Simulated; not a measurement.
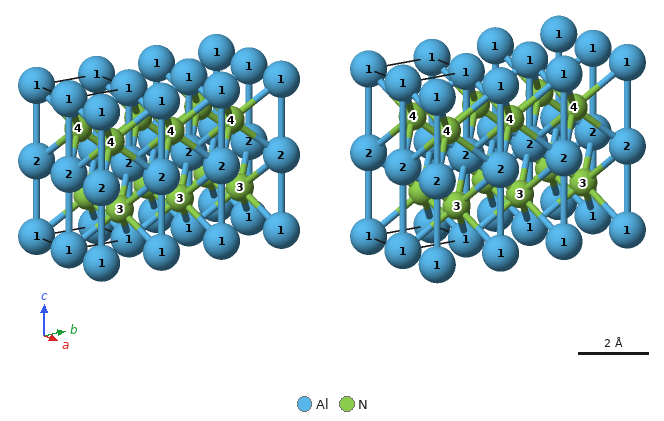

Two geometries of solid AlN (built on the NiAs type), drawn at one scale. One is the start of a relaxation, the other its converged end. The picture is a ball-and-stick view of the cell of the calculation, repeated 2 × 3 × 1 with one cell outlined, seen slightly off an axis.

Theory: DFT, PBE, plane waves, PAW. Set-up: plane-wave cutoff 420 eV; k-point mesh 12 × 12 × 6; occupations fermi dirac; smearing width 0.02 eV; no spin polarisation; cell and atoms relaxed; force threshold 0.005 eV/Å.

Which geometry has the lower energy?

Answer. The right one is the relaxed one. Over 7 accepted moves (9 points after the start) the energy falls by 395 meV per atom. All forces vanish by symmetry, so only the cell relaxes. The pressure goes from 80.97 to −0.01 GPa. At 2 points the geometry stayed and the basis and grid were re-selected for the new cell (energy shift of 18.9 meV per atom at most each time). The atoms keep their places relative to the cell (all moves are under 0.005 Å). The drawn cell changes as follows: a = b 2.703 → 2.856 Å (+5.7 %), c 4.405 → 4.883 Å (+10.9 %); the volume changes by +23.8 %. Near-neighbour distances that change, for instance: Al1–Al2 2.203 → 2.442 Å, Al1–N3 1.910 → 2.052 Å. Bond angles that change, for instance: Al1–N3–Al2 70.4° → 73.0°. The space group stays P6_3/mmc (No. 194). Cost: 7.1 s on 2 threads of Arm Neoverse V2 (shared host), peak memory 0.31 GiB.
